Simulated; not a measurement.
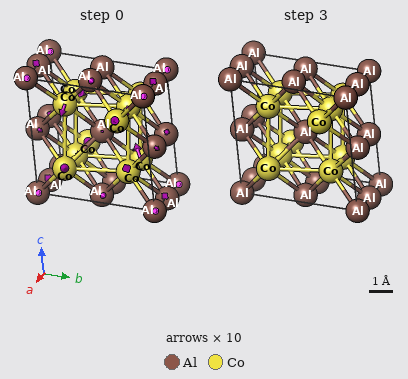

The structure of crystalline Al7Co8 (a generated structure, set up in P1) (coarse preliminary run) before (left) and after (right) a relaxation, at one scale. The purple arrows give the displacements (the part carried along by the change of the cell is left out), magnified 10 times.

Style: ball-and-stick. Shown: the cell of the calculation, slightly off an axis.

Case: 1 of 8 Al atoms taken out at random.

Method: DFT PBE, scalar-relativistic, plane waves, PAW. Set-up: plane-wave cutoff 420 eV; k-point mesh 3 × 2 × 2; occupations gaussian; smearing width 0.1 eV; mesh shifted by (0, 0.5, 0.5); collinear spin; cell and atoms relaxed; force threshold 0.04 eV/Å; at most 50 steps.

**What changed between the two?**

A Co atom moves most relative to the cell: 0.080 Å along [−2 −1 2]. By element the largest moves are Co 0.080 Å, Al 0.047 Å. The volume changes by −2.9 %, with a 5.704 → 5.669 Å (−0.6 %), b 6.377 → 6.309 Å (−1.1 %), c 6.377 → 6.310 Å (−1.0 %), β 63.4° → 63.3°, γ 63.4° → 63.3°. Among the contacts that change: Co–Co 2.899 → 2.773 Å, Co–Co 2.879 → 2.757 Å, Al–Co 2.537 → 2.428 Å, Co–Co 2.859 → 2.762 Å. Within 0.06 Å the space group is P1 at the start and I4/mmm at the end; at a tighter tolerance it can be lower. The energy falls by 15.8 meV per atom in 2 accepted moves (3 points after the start). Largest force component: 0.62 eV/Å at the start, 0.026 eV/Å at the end. Pressure: −3.64 GPa at the start and −0.09 GPa at the end. The SCF was repeated once at an unchanged geometry on a basis and grid sized afresh for the cell, which shifted the energy by 0.2 meV per atom at most. The program noted that the starting moments weren't kept.

Limits of the set-up: the k-point mesh may be coarse for a cell with partly filled bands.

Timing: the PBE cell relaxation behind this (15 atoms in its input) needed 82 s of wall time on 4 threads of Intel Xeon Platinum 8488C (Sapphire Rapids), with a peak memory of 0.8 GiB. The command was `dft run input.yaml --threads 4 --pin off --max-ram 9216MiB --backend cpu --events-out ev --progress --plain --runs-dir out`. The host was shared, and the program was a development build.
